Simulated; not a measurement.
Si

```cif
data_structure
_symmetry_space_group_name_H-M 'P 1'
_symmetry_Int_Tables_number 1
_cell_length_a 4.7900
_cell_length_b 4.7900
_cell_length_c 2.6594
_cell_angle_alpha 89.939
_cell_angle_beta 89.939
_cell_angle_gamma 89.917
_cell_volume 61.02
loop_
_atom_site_label
_atom_site_type_symbol
_atom_site_fract_x
_atom_site_fract_y
_atom_site_fract_z
_atom_site_occupancy
Si1 Si 0.00000 0.00002 0.99999 1
Si2 Si 0.50000 0.50002 0.49999 1
Si3 Si 0.00002 0.50000 0.24999 1
Si4 Si 0.50002 0.00000 0.74999 1
```

Space group I4₁/amd (the run itself found C2/c); set up as Si, beta-Sn type; a generated structure, not necessarily the stable one.

Level of theory: DFT, r2SCAN, plane waves (500 eV) with PAW, scalar-relativistic.

The density is the valence pseudo-density of a PAW calculation; it isn't the true density close to the nuclei.

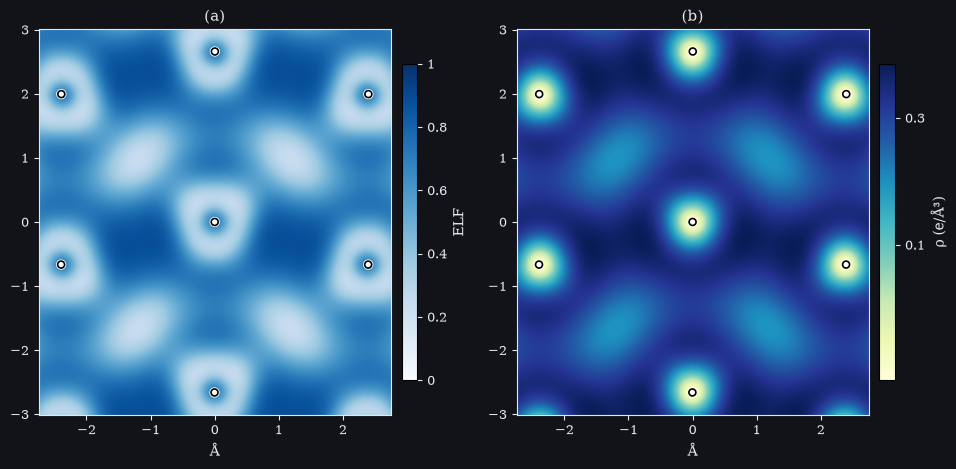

Figure 1. (a) ELF; (b) valence electron density on the (010) plane of the conventional cell. Circles mark the nuclei in the plane (Si).

Q: What do the fields say about this system?

A: Atoms in the plane: Si.
Si–Si (2.49 Å): ρ at the midpoint is about 0.45 e/Å³; the ELF peaks at about 0.90 between the atoms.
Between the atoms the lowest density in this plane is 0.17 e/Å³.

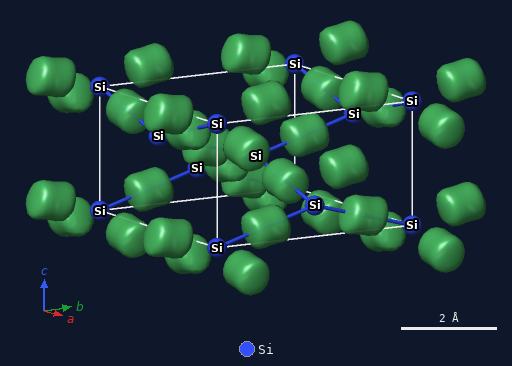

Figure 2. Isosurface of the ELF at 0.8 (green), seen at an oblique angle. Only the valence region is drawn (cores and ρ < 0.01 e/Å³ removed). Sticks mark near contacts.

Q: Identify the bonds, lone pairs and shells in this picture.

A: The ELF exceeds this value in eight regions between bonded Si–Si atoms, counted in one cell of 4 atoms. Any copies at cell faces, edges or corners count once. Along the contacts the grid gives the following. Si–Si (2.48 Å): the ELF peaks at about 0.90 between the atoms.

Q: Does the calculation give a band gap?

A: It is gapless in this calculation (a metal or semimetal).

Run time: the run behind this (2 atoms in its input) took 1.8 min (wall time) on one thread of Intel Xeon Platinum 8259CL (Skylake/Cascade Lake). The command was `dft run input.yaml --threads 1 --pin off --max-ram 3584MiB --backend cpu --events-out ev --progress --plain --runs-dir out`. The host was shared with other jobs. The program was a development build.
